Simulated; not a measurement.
## Run report: I, geometry relaxation

- system: I (Im-3m, 1 atom in the cell)
- method: DFT, LDA, PAW with the program's default frozen-core files, scalar-relativistic, no spin polarisation

The structure was built on a prototype by a generator; it need not be a known phase. Its volume is 0.41 times that of the source entry. It belongs to a series of runs on one base structure; here: bcc relaxed under pressure, PAW files. Figures and captions count atoms from 1; the log counts them from 0 in places.

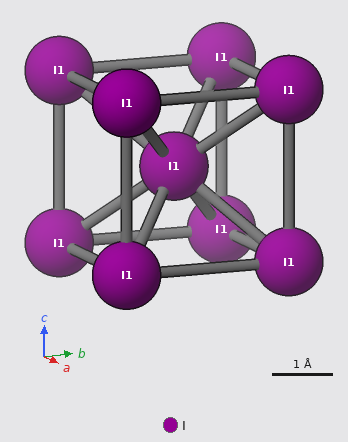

*The structure as given in the input (ball-and-stick view of the cell 2 times as large as that of the calculation, set on its symmetry axes, seen slightly off an axis; atoms are numbered from 1 in the order of the input). An atom can appear more than once, as a periodic image.*

Input
```yaml
crystal:
  lattice:
    - [-1.4669059407, 1.4669059407, 1.4669059407]
    - [1.4669059407, -1.4669059407, 1.4669059407]
    - [1.4669059407, 1.4669059407, -1.4669059407]
  atoms:
    - { symbol: I, position: [0.0, 0.0, 0.0] }
kpoints:
  mp_grid: { grid: [18, 18, 18] }
scf:
  occupations: { method: fermi_dirac, width: 0.05 }
hamiltonian:
  xc: lda
  pseudopotentials: { kind: paw }
output:
  forces: true
  stress: true
  eigenvalues: true
  write_density: true
  write_potential: true
  elf: true
  volumetric_format: npy
relax:
  f_tol: 0.005
  max_steps: 40
  cell: { p_target: 290.0, stress_tol: 0.145 }
```

Machine: 1 thread of Arm Neoverse V2, 24 GiB of memory available, shared host.

Run as:
```bash
dft run input.yaml --threads 1 --pin off --max-ram 3584MiB --backend cpu --events-out ev --progress --plain --runs-dir out
```

Log
```
Engine: dft, aarch64-unknown-linux-gnu
Pseudopotentials: kind: paw
Pseudopotential: I, paw, valence charge 17, recommended cutoff 420 eV (normal), I.paw
Functional definition: SPW92
  exchange = slater_x
  correlation = pw_c
Crystal: 1 atoms, lattice volume = 12.626 Å³
Basis set: ecut = 420 eV, 249 PW (Γ)
Bands: 13, of which v1, the nominal top of the filled ones, is band 9 counted from 1 (8 counted from 0)
Symmetry: 48 space group operations
Space group: Im-3m (ITA 229), of the structure as read, at distance tolerance 2.3e-5 Å
k-points: 195 of 5832
Non-local potential: I, projectors of the file, l = 0: 2, l = 1: 2, l = 2: 2, l = 3: 2
PAW form: soft (Blöchl's): semilocal exchange-correlation on the pseudo side does not see the compensation charge
PAW frozen core: I, regenerated for the run's functional, and the local potential with it (the file was generated under x = pbe(κ = 0.804, μ = 0.2195149727645171), c = pbe(β = 0.06672455060314922))
PAW one-centre angular grid: I, 590 points (default); XC on 64 Gauss nodes
Initial density: superposition of atomic densities (neutral atoms: chi_scale 0, normalization atom), corrected by the library's trained network
Initial wavefunctions: pseudopotential atomic-orbital guess
Functional: x = slater, c = lda
SCF iter   1: F=—  HF=-7347.871217 eV  |F-HF|=—  |Δ(HF+E_count)|=         —  Δρ=3.43e-2  dr2=1.01e-1  ethr=1.77e-3  ⟨swp⟩=5.4  Hψ=15252  notcnv=0
preconditioner: auto → none  [metal: Δε(μ)=0.051 eV  Ē_g=19.809 eV  σ=0.050 eV  W_gap=0.25  n_scr=0 (ndim 8)  ℏωp=27.6 eV  f_vac=0.000  D(μ)=0.45/eV (n_scr^D=0)]
SCF iter   2: F=—  HF=-7347.822942 eV  |F-HF|=—  |Δ(HF+E_count)|=   4.83e-2  Δρ=1.07e-2  dr2=8.17e-3  ethr=5.93e-4  ⟨swp⟩=2.3  Hψ=5733  notcnv=0  defer=42
SCF iter   3: F=—  HF=-7347.818776 eV  |F-HF|=—  |Δ(HF+E_count)|=   4.17e-3  Δρ=1.84e-3  dr2=1.70e-4  ethr=4.81e-5  ⟨swp⟩=2.0  Hψ=4013  notcnv=0  defer=42
SCF iter   4: F=—  HF=-7347.818678 eV  |F-HF|=—  |Δ(HF+E_count)|=   9.83e-5  Δρ=1.29e-4  dr2=6.80e-7  ethr=1.00e-6  ⟨swp⟩=2.1  Hψ=2968  notcnv=0  defer=42
SCF iter   5: F=—  HF=-7347.818678 eV  |F-HF|=—  |Δ(HF+E_count)|=   3.12e-7  Δρ=9.24e-6  dr2=4.20e-9  ethr=4.00e-9  ⟨swp⟩=2.6  Hψ=3807  notcnv=0  defer=42
SCF iter   6: F=-7347.818678 eV  HF=-7347.818678 eV  |F-HF|=1.82e-12  |Δ(HF+E_count)|=   2.98e-9  Δρ=4.69e-7  dr2=6.54e-12  ethr=2.47e-11  ⟨swp⟩=5.8  Hψ=12990  notcnv=0
SCF 1 converged in 6 iterations: F = -7347.818678 eV  dr2 = 6.54e-12
  greatest PAW one-centre occupation: 1.001 electrons in one spin orbital (limit 2), on the I atom at site 0 (counted from 0), in its partial waves of l = 2
relax step   1: F+E_penalty+E_count = -7347.81867751 eV  Δ(F+E_penalty+E_count) = +0.000e0 eV  max|allowed force component| = 0.000e0 eV/Å  Δτ_max = 0.0000 Å  P = +298.567 GPa  Ω = 12.626 Å³  (6 SCF iters, accepted)
Crystal: 1 atoms, lattice volume = 13.120 Å³
Initial density: handed on by an earlier stage of this run
Initial wavefunctions: those handed on with the density
iter 1 solved again at ethr=7.14e-7 eV; its pass at ethr=3.10e-3 eV (dr2=1.21e-4 eV) is discarded
SCF iter   1: F=—  HF=-7348.683083 eV  |F-HF|=—  |Δ(HF+E_count)|=         —  Δρ=1.42e-3  dr2=1.39e-4  ethr=7.14e-7  ⟨swp⟩=2.0  Hψ=21359  notcnv=0
preconditioner: auto → none  [metal: Δε(μ)=0.075 eV  Ē_g=19.437 eV  σ=0.050 eV  W_gap=0.33  n_scr=0 (ndim 8)  ℏωp=27.1 eV  f_vac=0.000  D(μ)=0.29/eV (n_scr^D=0)]
SCF iter   2: F=—  HF=-7348.683001 eV  |F-HF|=—  |Δ(HF+E_count)|=   8.18e-5  Δρ=6.90e-4  dr2=2.63e-5  ethr=7.14e-7  ⟨swp⟩=2.1  Hψ=3074  notcnv=0
SCF iter   3: F=—  HF=-7348.683005 eV  |F-HF|=—  |Δ(HF+E_count)|=   4.27e-6  Δρ=6.58e-5  dr2=1.64e-7  ethr=1.54e-7  ⟨swp⟩=2.0  Hψ=4134  notcnv=0
SCF iter   4: F=-7348.683006 eV  HF=-7348.683006 eV  |F-HF|=3.20e-8  |Δ(HF+E_count)|=   9.14e-7  Δρ=1.78e-5  dr2=2.68e-8  ethr=5.88e-10  ⟨swp⟩=8.8  Hψ=17035  notcnv=0
SCF 2 converged in 4 iterations: F = -7348.683006 eV  dr2 = 2.68e-8
relax step   2: F+E_penalty+E_count = -7348.68300628 eV  Δ(F+E_penalty+E_count) = -8.643e-1 eV  max|allowed force component| = 0.000e0 eV/Å  Δτ_max = 0.0000 Å  P = +262.982 GPa  Ω = 13.120 Å³  energy of the carried Pulay correction = -4.288e-4 eV  (4 SCF iters, dr2 threshold 1.00e-7 eV, rejected (line search))
Crystal: 1 atoms, lattice volume = 12.742 Å³
iter 1 solved again at ethr=4.31e-7 eV; its pass at ethr=3.10e-3 eV (dr2=7.32e-5 eV) is discarded
SCF iter   1: F=—  HF=-7348.030723 eV  |F-HF|=—  |Δ(HF+E_count)|=         —  Δρ=1.07e-3  dr2=7.81e-5  ethr=4.31e-7  ⟨swp⟩=1.9  Hψ=20759  notcnv=0
preconditioner: auto → none  [metal: Δε(μ)=0.133 eV  Ē_g=19.693 eV  σ=0.050 eV  W_gap=0.44  n_scr=0 (ndim 8)  ℏωp=27.5 eV  f_vac=0.000  D(μ)=0.39/eV (n_scr^D=0)]
SCF iter   2: F=—  HF=-7348.030675 eV  |F-HF|=—  |Δ(HF+E_count)|=   4.75e-5  Δρ=5.20e-4  dr2=1.45e-5  ethr=4.31e-7  ⟨swp⟩=2.0  Hψ=3019  notcnv=0
SCF iter   3: F=—  HF=-7348.030677 eV  |F-HF|=—  |Δ(HF+E_count)|=   1.74e-6  Δρ=4.82e-5  dr2=8.03e-8  ethr=8.55e-8  ⟨swp⟩=2.0  Hψ=4133  notcnv=0
SCF iter   4: F=—  HF=-7348.030677 eV  |F-HF|=—  |Δ(HF+E_count)|=   5.58e-7  Δρ=1.86e-5  dr2=2.74e-8  ethr=4.72e-10  ⟨swp⟩=2.2  Hψ=3963  notcnv=0
SCF iter   5: F=—  HF=-7348.030677 eV  |F-HF|=—  |Δ(HF+E_count)|=   1.98e-8  Δρ=1.34e-6  dr2=7.55e-11  ethr=1.00e-12  ⟨swp⟩=5.1  Hψ=12231  notcnv=0
SCF iter   6: F=-7348.030677 eV  HF=-7348.030677 eV  |F-HF|=2.73e-12  |Δ(HF+E_count)|=  7.73e-11  Δρ=6.39e-8  dr2=8.28e-14  ethr=1.00e-12  ⟨swp⟩=5.0  Hψ=9001  notcnv=0
SCF 3 converged in 6 iterations: F = -7348.030677 eV  dr2 = 8.28e-14
relax step   3: F+E_penalty+E_count = -7348.03067732 eV  Δ(F+E_penalty+E_count) = -2.120e-1 eV  max|allowed force component| = 0.000e0 eV/Å  Δτ_max = 0.0000 Å  P = +289.729 GPa  Ω = 12.742 Å³  energy of the carried Pulay correction = -1.027e-4 eV  (6 SCF iters, accepted)
Crystal: 1 atoms, lattice volume = 12.738 Å³
iter 1 solved again at ethr=4.79e-11 eV; its pass at ethr=3.10e-3 eV (dr2=8.14e-9 eV) is discarded
SCF iter   1: F=—  HF=-7348.024067 eV  |F-HF|=—  |Δ(HF+E_count)|=         —  Δρ=1.09e-5  dr2=7.71e-9  ethr=4.79e-11  ⟨swp⟩=3.1  Hψ=18860  notcnv=0
preconditioner: auto → none  [metal: Δε(μ)=0.023 eV  Ē_g=19.692 eV  σ=0.050 eV  W_gap=0.11  n_scr=0 (ndim 8)  ℏωp=27.5 eV  f_vac=0.000  D(μ)=0.39/eV (n_scr^D=0)]
SCF iter   2: F=-7348.024067 eV  HF=-7348.024067 eV  |F-HF|=1.86e-10  |Δ(HF+E_count)|=   4.21e-9  Δρ=5.32e-6  dr2=1.48e-9  ethr=4.53e-11  ⟨swp⟩=6.2  Hψ=9881  notcnv=0
SCF 4 converged in 2 iterations: F = -7348.024067 eV  dr2 = 1.48e-9
relax step   4: F+E_penalty+E_count = -7348.02406667 eV  Δ(F+E_penalty+E_count) = +6.611e-3 eV  max|allowed force component| = 0.000e0 eV/Å  Δτ_max = 0.0000 Å  P = +290.003 GPa  Ω = 12.738 Å³  energy of the carried Pulay correction = -9.950e-5 eV  (2 SCF iters, dr2 threshold 1.00e-7 eV, accepted)
Initial wavefunctions: pseudopotential atomic-orbital guess (no wavefunctions were taken with the density)
iter 1 solved again at ethr=2.15e-8 eV; its pass at ethr=3.10e-3 eV (dr2=3.66e-6 eV) is discarded
SCF iter   1: F=—  HF=-7348.024168 eV  |F-HF|=—  |Δ(HF+E_count)|=         —  Δρ=1.48e-5  dr2=5.61e-9  ethr=2.15e-8  ⟨swp⟩=3.0  Hψ=21963  notcnv=0
SCF iter   2: F=—  HF=-7348.024168 eV  |F-HF|=—  |Δ(HF+E_count)|=   4.10e-7  Δρ=6.32e-6  dr2=6.31e-10  ethr=3.30e-11  ⟨swp⟩=2.0  Hψ=4148  notcnv=0
SCF iter   3: F=—  HF=-7348.024168 eV  |F-HF|=—  |Δ(HF+E_count)|=   1.72e-9  Δρ=1.16e-6  dr2=2.31e-11  ethr=1.00e-12  ⟨swp⟩=6.8  Hψ=11903  notcnv=0
SCF iter   4: F=-7348.024168 eV  HF=-7348.024168 eV  |F-HF|=1.82e-12  |Δ(HF+E_count)|=  9.73e-11  Δρ=1.32e-7  dr2=6.19e-13  ethr=1.00e-12  ⟨swp⟩=5.1  Hψ=8578  notcnv=0
SCF 5 converged in 4 iterations: F = -7348.024168 eV  dr2 = 6.19e-13
relax step   5: F+E_penalty+E_count = -7348.02416839 eV  Δ(F+E_penalty+E_count) = -1.017e-4 eV  max|allowed force component| = 0.000e0 eV/Å  Δτ_max = 0.0000 Å  P = +290.001 GPa  Ω = 12.738 Å³  stress off target by 5.38e-4 GPa  SCF on the basis re-selected at this cell (its energy is not comparable with the rows above)  (4 SCF iters)
```

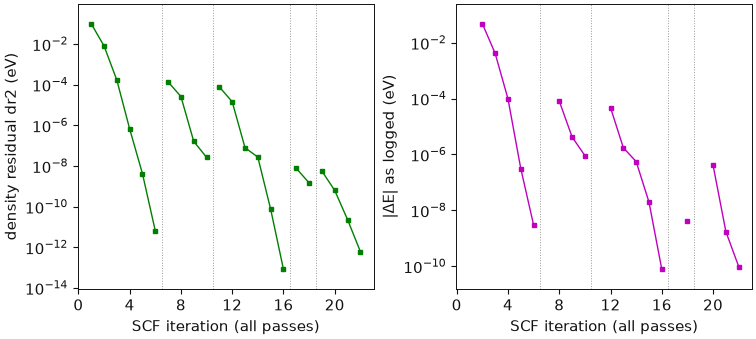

*Convergence of the self-consistent field: density residual dr2 and size of the energy change against the SCF iteration. The dotted lines part the SCF passes of the relaxation: geometry steps, rejected trials and re-solves on a re-selected basis.*

The 5 passes take 2 to 6 iterations each, 22 in all.

```
basis re-selected at this cell: Δ(F+E_penalty+E_count) = -1.017e-4 eV, ΔP = -0.003 GPa vs the last step (what re-selecting the basis moved, of the pressure what is left beyond the Pulay correction that the steps carried, after the strain that the cell walked since its last selection, with what the two solves' SCF thresholds leave and, on support functions, any second-order correction that the steps lacked; it is no measure of the basis error at this ecutwfc). This SCF's stress stands 5.38e-4 GPa from its target on what of the cell is left free (relax.cell.stress_tol is 1.45e-1 GPa) and its largest allowed force component is 0.00e0 eV/Å (relax.f_tol is 5.00e-3 eV/Å): within both
SCF converged after 4 iterations
Free energy (F): -7348.024168 eV
Harris-Foulkes:  -7348.024168 eV  (|F-HF|=1.82e-12)
Internal energy: -7348.020839 eV  (E = F + TS)
E sigma→0 (E₀):  -7348.022504 eV
Entropy (-TS):   -0.003329 eV (-3.329 meV/atom)
Fermi energy:    32.314969 eV
--- Per-component energies (eV) ---
  E_band       = -3.488949
  E_kinetic    = 220.228608
  E_local      = -645.901971  (includes V_loc(G=0)·N_el)
  E_nonlocal   = -84.719656
  E_hartree    = 533.762978
  E_xc         = -140.076144
  E_vxc        = -145.129031  (∫ρ·V_xc dr)
  E_paw        = -4658.619941  (= ΣΔE_a)
  E_vpaw       = -415.492911  (= ΣTr[D̂ρ^β])
  E_aug_tail   = 0.000072  (compensation charges beyond the density's cutoff)
  E_ewald      = -2573.476001
  E_core_change = 0.781215  (= ΣΔE_core)
  E_smearing   = -0.003329  (= −TS)
  E_closure    = -0.000000  (closes the sum)
  Σ components = -7348.024168   (vs F -7348.024168, Δ=0.00e0)
--- Forces (eV/Å), atoms counted from 1 ---
  atom   1  I      0.00000000     0.00000000     0.00000000
  max |Σ_I F_I| component: 1.09e-31 eV/Å
--- Stress (GPa, compression-positive) ---
      290.000538      -0.000000       0.000000
       -0.000000     290.000538       0.000000
        0.000000       0.000000     290.000538
  P = ⅓ Tr σ = 290.0005 GPa (2900.005 kbar)
--- Band table (eV; the first three rows and the last of 195) ---
  k-point 0: bands = ["-16.0121", "-16.0121", "-16.0121", "-15.7086", "-15.7086", "6.2013", "38.8626", "38.8626", "38.8626", "40.8463", "40.8463", "40.8463", "44.1029"]
  k-point 1: bands = ["-16.0148", "-16.0074", "-15.9981", "-15.7118", "-15.7090", "6.3175", "37.6482", "38.2129", "38.6115", "40.3234", "40.5123", "40.7883", "44.5749"]
  k-point 2: bands = ["-16.0227", "-15.9946", "-15.9580", "-15.7206", "-15.7105", "6.6664", "34.9256", "36.8479", "37.8480", "39.8291", "39.8292", "40.9342", "45.4577"]
  k-point 194: bands = ["-16.0259", "-16.0259", "-15.5827", "-15.5827", "-15.5827", "23.2417", "23.2417", "23.2417", "23.4876", "29.9423", "29.9423", "47.0418", "53.6800"]
--- Relaxed structure (4 steps of the walk, 3 accepted, 1 SCFs on fresh bases) ---
  F+E_penalty+E_count = -7348.02416839 eV   max|allowed force component| = 0.000e0 eV/Å   (the final SCF, on the basis selected at the relaxed cell)
  cell:  # Å, volume = 12.7379 Å³
    - [-1.4712261792792274, 1.4712261792792274, 1.4712261792792274]
    - [1.4712261792792274, -1.4712261792792274, 1.4712261792792274]
    - [1.4712261792792274, 1.4712261792792274, -1.4712261792792274]
  atoms:
    - { symbol: I, position: [0.0, 0.0, 0.0] }
```

File rho_z.tsv
```
# z_ang	rho[e/angstrom^3]
# format = dft-planar-average/11
# lattice	-1.471226179	1.471226179	1.471226179
# lattice	1.471226179	-1.471226179	1.471226179
# lattice	1.471226179	1.471226179	-1.471226179
# sites	1
# site	53	0.000000000	0.000000000	0.000000000
0.000000	2.691994e0
0.141569	2.564201e0
0.283138	2.212948e0
0.424706	1.728023e0
0.566275	1.240299e0
0.707844	8.740203e-1
0.849413	6.713138e-1
0.990982	5.800990e-1
1.132550	5.351351e-1
1.274119	5.186981e-1
1.415688	5.351351e-1
1.557257	5.800990e-1
1.698826	6.713138e-1
1.840394	8.740203e-1
1.981963	1.240299e0
2.123532	1.728023e0
2.265101	2.212948e0
2.406670	2.564201e0
```

File v_z.tsv
```
# z_ang	v_es[eV]	v_tot[eV]
# format = dft-planar-average/11
# xc	lda
# density_cutoff_ev	1680
# datasets	I=:simpson_from_first_knot:soft:shift=-2678021
# lattice	-1.471226179	1.471226179	1.471226179
# lattice	1.471226179	-1.471226179	1.471226179
# lattice	1.471226179	1.471226179	-1.471226179
# sites	1
# site	53	0.000000000	0.000000000	0.000000000
0.000000	2.013553e1	3.993928e0
0.141569	1.990695e1	3.838880e0
0.283138	1.934421e1	3.505607e0
0.424706	1.875342e1	3.307624e0
0.566275	1.848276e1	3.566695e0
0.707844	1.879026e1	4.469896e0
0.849413	1.974977e1	5.994899e0
0.990982	2.118294e1	7.879268e0
1.132550	2.258174e1	9.564827e0
1.274119	2.318250e1	1.026379e1
1.415688	2.258174e1	9.564827e0
1.557257	2.118294e1	7.879268e0
1.698826	1.974977e1	5.994899e0
1.840394	1.879026e1	4.469896e0
1.981963	1.848276e1	3.566695e0
2.123532	1.875342e1	3.307624e0
2.265101	1.934421e1	3.505607e0
2.406670	1.990695e1	3.838880e0
```

Trajectory as extended XYZ (Å, eV, eV/Å), 5 frames, from step=1 to step=5
```
1
Lattice="-1.4669 1.4669 1.4669 1.4669 -1.4669 1.4669 1.4669 1.4669 -1.4669" Properties=species:S:1:pos:R:3:forces:R:3 step=1 energy=-7347.81868 pressure_GPa=298.57
I     0.0000    0.0000    0.0000    0.0000   0.0000   0.0000
1
Lattice="-1.4858 1.4858 1.4858 1.4858 -1.4858 1.4858 1.4858 1.4858 -1.4858" Properties=species:S:1:pos:R:3:forces:R:3 step=2 energy=-7348.68301 pressure_GPa=262.98 accepted=F
I     0.0000    0.0000    0.0000    0.0000   0.0000   0.0000
1
Lattice="-1.4714 1.4714 1.4714 1.4714 -1.4714 1.4714 1.4714 1.4714 -1.4714" Properties=species:S:1:pos:R:3:forces:R:3 step=3 energy=-7348.03068 pressure_GPa=289.73
I     0.0000    0.0000    0.0000    0.0000   0.0000   0.0000
1
Lattice="-1.4712 1.4712 1.4712 1.4712 -1.4712 1.4712 1.4712 1.4712 -1.4712" Properties=species:S:1:pos:R:3:forces:R:3 step=4 energy=-7348.02407 pressure_GPa=290.00
I     0.0000    0.0000    0.0000    0.0000   0.0000   0.0000
1
Lattice="-1.4712 1.4712 1.4712 1.4712 -1.4712 1.4712 1.4712 1.4712 -1.4712" Properties=species:S:1:pos:R:3:forces:R:3 step=5 energy=-7348.02417 pressure_GPa=290.00
I     0.0000    0.0000    0.0000    0.0000   0.0000   0.0000
```

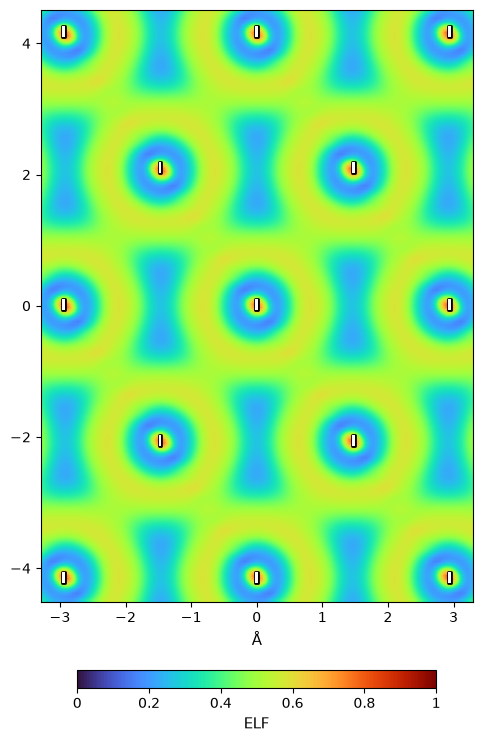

*ELF on the (011̄) plane of the conventional cell.*

The section cuts through I sites. I–I (2.55 Å): the ELF is about 0.50 at the midpoint. I–I (2.94 Å): the ELF peaks at about 0.60 in the valence shell of I, 0.8 Å from its nucleus, and drops to about 0.25 between the two atoms. In a PAW calculation such maps are meaningful between the atoms, not at the nuclei.

Key numbers

| quantity | value |
| --- | --- |
| outcome | converged |
| space group (tolerance 0.01 Å) | Im-3m (229) |
| electrons treated | 17 |
| free energy | −7348.0242 eV |
| Fermi energy | 32.315 eV |
| pressure | 290.00 GPa |
| final volume | 12.74 Å³ |
| largest force (length of the vector) at the end | under 0.001 eV/Å |
| final cell | a = 2.548 Å, b = 2.548 Å, c = 2.548 Å, α = 109.47°, β = 109.47°, γ = 109.47° |
| wall time | 9.4 s |
| peak memory | 0.3 GiB |

Remarks

The cell holds an odd number of electrons but the run has no spin polarisation. The cell was relaxed to the target pressure of the input; what is minimised is then the enthalpy E + pV.
